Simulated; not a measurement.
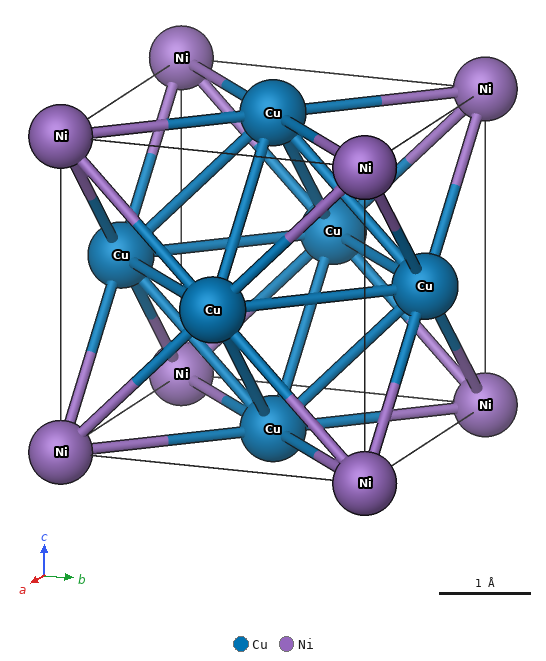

Normal modes of crystalline Cu3Ni (a generated structure), at the zone centre. A ball-and-stick model of the cell of the calculation, seen slightly off an axis.

All numbers below come from DFT PBE, scalar-relativistic, plane waves, PAW.

The input:
```yaml
crystal:
  lattice:
    - [3.5984957219, 0.0, 0.0]
    - [0.0, 3.5984957219, 0.0]
    - [0.0, 0.0, 3.5984957219]
  atoms:
    - { symbol: Cu, position: [0.0, 0.5, 0.5] }
    - { symbol: Cu, position: [0.5, 0.0, 0.5] }
    - { symbol: Cu, position: [0.5, 0.5, 0.0] }
    - { symbol: Ni, position: [0.0, 0.0, 0.0] }
basis:
  ecutwfc: 420
kpoints:
  mp_grid: { grid: [14, 14, 14] }
hamiltonian:
  xc: pbe
scf:
  occupations: { method: fermi_dirac, width: 0.15 }
output:
  eigenvalues: true
phonons:
  method: dfpt
  eigenvectors: true
```

Launched with:
```bash
dft run input.yaml --threads 1 --pin off --max-ram 2560MiB --backend cpu --events-out ev --progress --plain --runs-dir out
```

The frequencies depend somewhat on the k-mesh and the smearing.

Q: Give the spectrum at this point.

A: The calculation's cell holds 4 atoms, so there are 9 optical modes, in 3 levels. The optical modes span T₂u + 2T₁u. No level is unstable.

| level | symmetry | frequency (cm⁻¹) | activity |
| --- | --- | --- | --- |
| 1 | T₂u | 172 | silent |
| 2 | T₁u | 186 | infrared-active |
| 3 | T₁u | 253 | infrared-active |

In this calculation the crystal has no gap, so free carriers would screen its infrared response.

The displacement patterns (one member of each degenerate set):

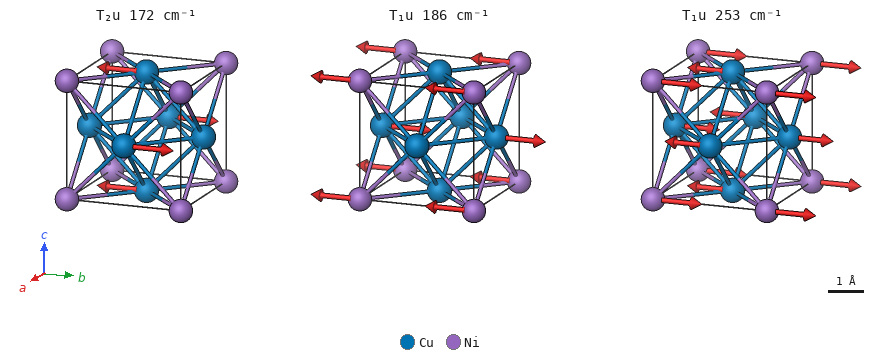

Limits of the set-up: an element that often carries a moment was run without spin polarisation.

The PBE phonon run behind this took 13 min of wall time on one thread of Arm Neoverse V2, with a peak memory of 2.5 GiB. The host was shared, so the time is rough. The program was a development build.
